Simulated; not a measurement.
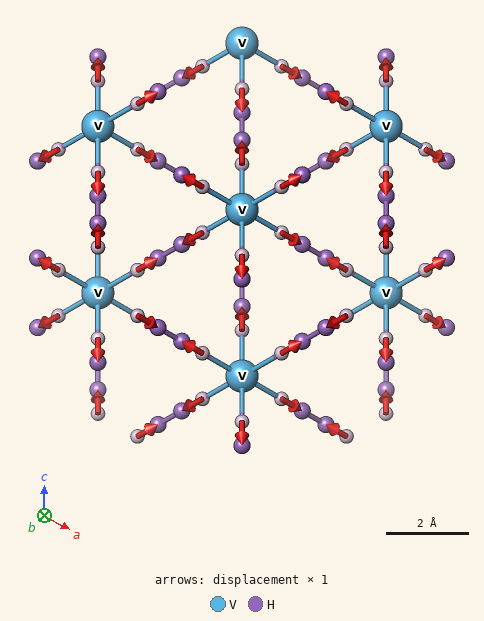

This is a relaxation of crystalline VH6 (a generated structure, set up in Im-3m) (coarse preliminary run). The starting structure is drawn faded, the final one solid; red arrows show the displacements, at their true length.

A ball-and-stick model of the atoms within 5.8 Å of the atom that moves most (axes of the cell of the calculation), seen along the b axis.

Computed with an electronic-structure code, DFT PBE, scalar-relativistic, plane waves, PAW. (plane-wave cutoff 420 eV; k-point mesh 6 × 6 × 6; occupations gaussian; smearing width 0.1 eV; collinear spin; cell and atoms relaxed; force threshold 0.04 eV/Å; at most 70 steps)

Q: Atoms of which element are displaced furthest, and by how much?

A: Hydrogen: up to 0.71 Å, against 0.00 Å for vanadium.

Q: What happened in the run?

A: The largest moves relative to the cell, 0.71 Å, are those of H atoms. V stays in place. The volume changes by +0.3 %, with a = b = c 4.308 → 4.313 Å (+0.1 %). Near-neighbour distances that change, for instance: H–H 2.245 → 0.821 Å, H–V 1.365 → 2.080 Å. The space group stays Im-3m (No. 229). After 8 accepted moves (10 points after the start) the energy has fallen by 1508 meV per atom. Largest force component: 7.4 eV/Å at the start, 0.019 eV/Å at the end. The pressure goes from 45.27 to 0.01 GPa. The line search rejected the trial step at point 5 of the run, counted from 0. The SCF was repeated once at an unchanged geometry on a basis and grid sized afresh for the cell, which shifted the energy by less than 0.05 meV per atom at most. The run may lie on a higher electronic state than the lowest, so the end point isn't shown to be the ground-state structure.

The PBE cell relaxation behind this (7 atoms in its input) took 36 s (wall time) on one thread of Intel Xeon at 2.7 GHz, with a peak memory of 0.4 GiB. The command was `dft run input.yaml --threads 1 --pin off --max-ram 2560MiB --backend cpu --events-out ev --progress --plain --runs-dir out`. The host was shared, and the program was a development build.
